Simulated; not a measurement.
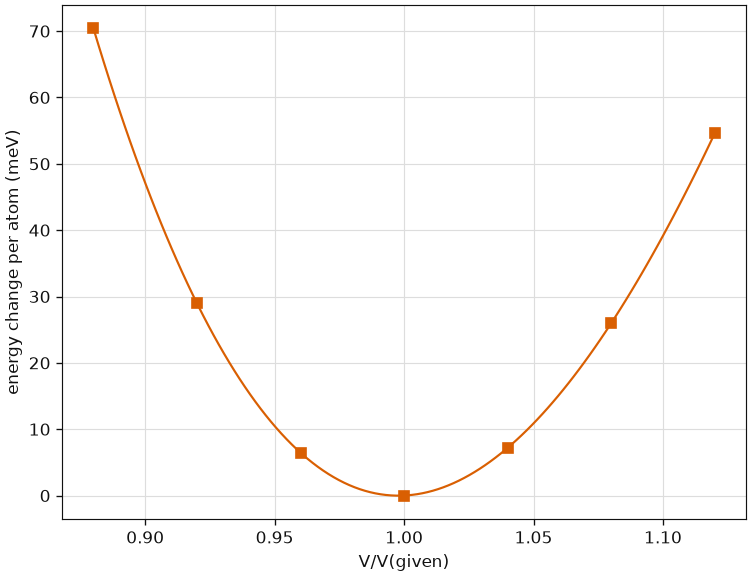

The plot gives the computed energy change per atom against V/V(given) for Sc, space group Im-3m (No. 229).

Cell as given: a = 3.197 Å, b = 3.197 Å, c = 3.197 Å, α = 109.47°, β = 109.47°, γ = 109.47°; 1 atom.

How it was computed, with an electronic-structure code: plane-wave DFT, scalar-relativistic PAW made under PBE with cores redone for the functional, no dispersion; the given relaxed cell is scaled uniformly, energy at zero smearing counts from the unscaled cell, pressure at the given Fermi-Dirac smearing is positive in compression. Level: r2SCAN, no spin polarisation.

wave cutoff 500 eV; smearing width 0.1 eV; k mesh 14×14×14.

V(given) is 25.15 Å³/atom.

Give the fitted equation-of-state parameters.

A third-order Birch–Murnaghan fit gives V0 = 25.10 Å³/atom, B0 = 54.6 GPa and B′ = 3.1.

The computed values:

| V/V(given) | energy change per atom (meV) |
| --- | --- |
| 0.88 | 70.42 |
| 0.92 | 28.97 |
| 0.96 | 6.47 |
| 1.00 | 0.00 |
| 1.04 | 7.19 |
| 1.08 | 25.98 |
| 1.12 | 54.60 |

Cost: 7 timed runs behind this (r2SCAN equation of state) took 3.4 to 7.7 s of wall time each (median 5.8 s), on one thread of Intel Xeon Platinum 8259CL (Skylake/Cascade Lake). The hosts were shared, so the times are rough. The program was a development build.
